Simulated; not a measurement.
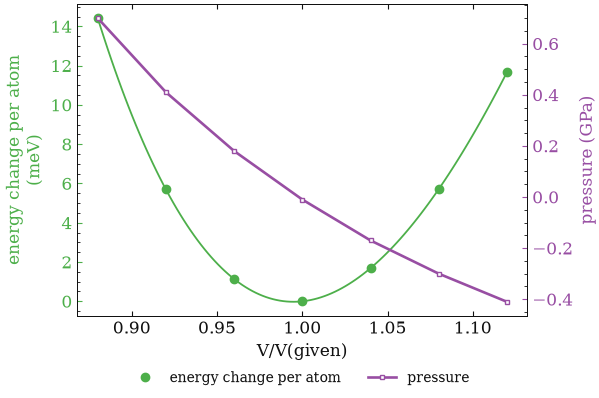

Plotted: energy change per atom and pressure against V/V(given) for K, space group P6_3/mmc (No. 194).

Cell as given: a = 4.508 Å, b = 4.508 Å, c = 14.692 Å, α = 90.00°, β = 90.00°, γ = 120.00°; 4 atoms.

How it was computed, with an electronic-structure code: plane-wave DFT, scalar-relativistic PAW made under PBE with cores redone for the functional, no dispersion; the given relaxed cell is scaled uniformly, energy at zero smearing counts from the unscaled cell, pressure at the given Fermi-Dirac smearing is positive in compression. Level: LDA, no spin polarisation.

- wave cutoff: 420 eV
- smearing width: 0.1 eV
- k mesh: 9×9×3

V(given) is 64.64 Å³/atom.

Question: How stiff is the solid, and where is its volume at rest?

Answer: A third-order Birch–Murnaghan fit gives V0 = 64.31 Å³/atom, B0 = 4.45 GPa and B′ = 3.8.

Question: Read off the course of the pressure.

Answer: It falls from 0.70 GPa at V/V(given) 0.88 to −0.41 GPa at 1.12, and changes sign near 1.00.

The computed values:

```tsv
V/V(given)	energy change per atom (meV)	pressure (GPa)
0.88	14.42	0.70
0.92	5.70	0.41
0.96	1.13	0.18
1.00	0.00	-0.01
1.04	1.69	-0.17
1.08	5.71	-0.30
1.12	11.66	-0.41
```

Run times: 7 timed runs behind this (inputs of 4 atoms) took 2.5 to 4.5 s of wall time each (median 2.7 s), on 2 threads (processor not recorded). The program was a development build.
